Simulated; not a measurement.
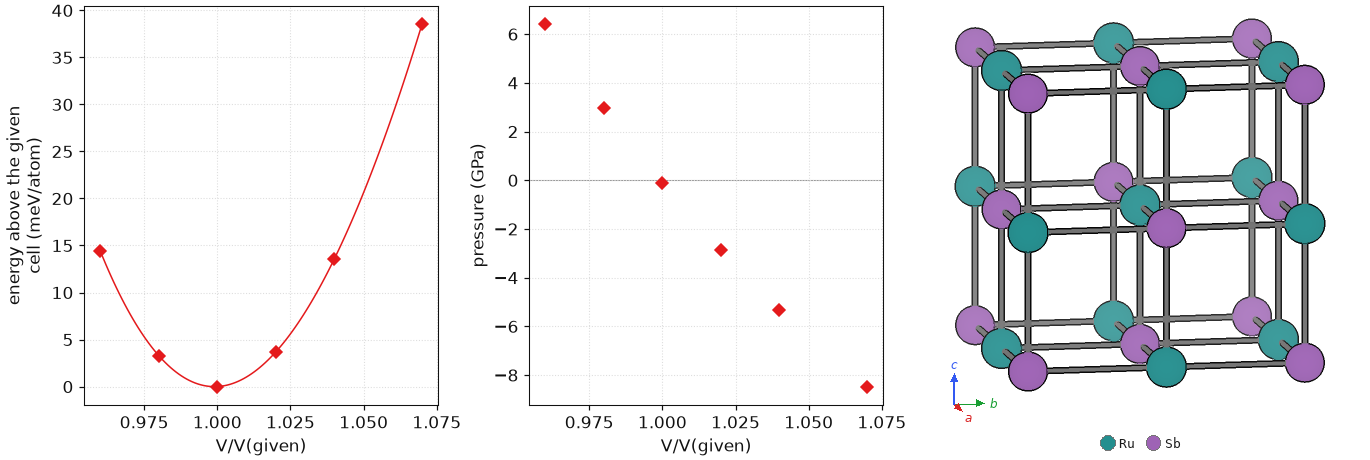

Figure. Energy above the given cell and pressure against V/V(given) for SbRu, space group Fm-3m (No. 225) (cell built by us, not taken from a database). The conventional cell is drawn beside the plot.

V(given) is 19.19 Å³/atom.

A third-order Birch–Murnaghan fit gives V0 = 19.17 Å³/atom, B0 = 146 GPa and B′ = 4.9. The energy above the given cell is 14.41 meV/atom at V/V(given) 0.96 and 38.55 meV/atom at 1.07; the lowest computed point is at V/V(given) 1.00 (0.00 meV/atom). The pressure falls from 6.4 GPa at V/V(given) 0.96 to −8.5 GPa at 1.07, and changes sign near 1.00. The solid is metallic at every point.

How it was computed, with an electronic-structure code: plane-wave density functional theory, PAW datasets, Gaussian smearing 0.05 eV: equation of state, the given cell scaled in volume with shape and atoms relaxed at each volume (as far as symmetry leaves them free); third-order Birch-Murnaghan fit. Level: r2SCAN, no spin polarisation.

- PAW set: soft_2
- wave cutoff: 500 eV
- k mesh: 12×12×12

Cell as given: a = 3.786 Å, b = 3.786 Å, c = 3.786 Å, α = 60.00°, β = 60.00°, γ = 60.00°; 2 atoms.

Time and hardware: 6 of the runs behind this (r2SCAN single point; inputs of 2 atoms) needed 3 to 16 s of wall time each (median 3.2 s), on 2 threads of Arm Neoverse V2. Launch command: `dft run input.yaml --threads 2 --pin off --max-ram 2662MiB --backend cpu --events-out ev --progress --plain --runs-dir out`. The hosts were shared, and the program was a development build.
